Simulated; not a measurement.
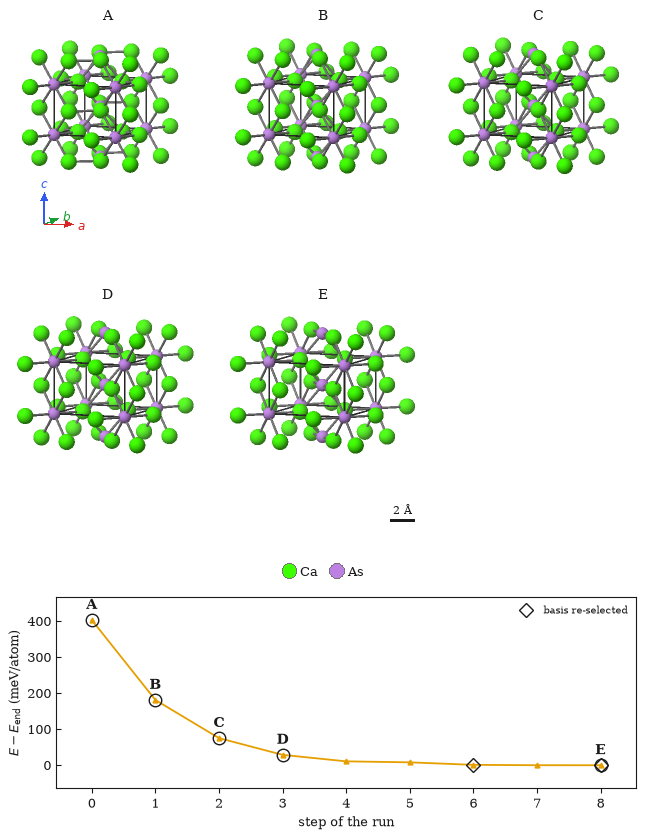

Frames of a relaxation of crystalline Ca2As (built on the marcasite_58 type) (coarse preliminary run), marked on the history of the run. Style: ball-and-stick. Shown: the cell of the calculation, slightly off an axis.

Case: marcasite type (Pnnm, No. 58).

The calculation used an electronic-structure code, DFT PBE, scalar-relativistic, plane waves, PAW. Set-up: plane-wave cutoff 420 eV; k-point mesh 4 × 4 × 4; occupations gaussian; smearing width 0.1 eV; no spin polarisation; cell and atoms relaxed; force threshold 0.04 eV/Å; at most 70 steps.

What happens along the run?

The energy falls by 403 meV per atom in 6 accepted moves (8 points after the start). The largest force component goes from 1.1 to 0.0073 eV/Å. Pressure: 7.32 GPa at the start and 0.03 GPa at the end. The SCF was repeated twice at an unchanged geometry on a basis and grid sized afresh for the cell, which shifted the energy by 6.9 meV per atom at most. The largest moves relative to the cell, 0.66 Å, are those of Ca atoms. As stays in place. The volume changes by +29.2 %, with a 5.556 → 6.818 Å (+22.7 %), b 6.781 → 6.945 Å (+2.4 %), c 4.233 → 4.351 Å (+2.8 %). Near-neighbour distances that change, for instance: Ca–Ca 2.769 → 4.534 Å, As–Ca 2.799 → 2.926 Å. Near contacts open: Ca–Ca (2.77 → 4.53 Å). Bond angles that change, for instance: As–Ca–As 120.2° → 131.2°, Ca–As–Ca 88.1° → 90.7°, Ca–As–Ca 91.9° → 89.3°. The space group stays Pnnm (No. 58). The run took 2.6 min on 1 thread of Arm Neoverse V1, on a shared host, peak memory 0.5 GiB. Energy changes below include the shifts from bases selected anew. From step 0 to 1: Ca atoms move most (0.15 Å), volume +10.3 %, energy −222 meV per atom. From step 1 to 2: Ca atoms move most (0.12 Å), volume +7.4 %, energy −106 meV per atom. From step 2 to 3: Ca atoms move most (0.11 Å), volume +5.0 %, energy −46.4 meV per atom. From step 3 to 8: Ca atoms move most (0.26 Å), volume +3.8 %, energy −28.8 meV per atom.

```csv
step,"E − E(0), meV/atom","largest force component, eV/Å","pressure, GPa","volume, Å³/atom",note
0,0.00,1.1462,7.32,26.586,
1,-222.12,0.6112,4.29,29.321,
2,-328.11,0.3232,1.96,31.499,
3,-374.52,0.1462,0.55,33.079,
4,-392.61,0.0756,0.36,33.512,
5,-395.36,0.0082,-0.07,34.031,
6,-402.29,0.0085,0.25,34.031,"same geometry, new basis"
7,-403.35,0.0074,0.03,34.339,
8,-403.37,0.0073,0.03,34.339,"same geometry, new basis"
```

Limits of the set-up: the k-point mesh may be coarse for a cell with partly filled bands.
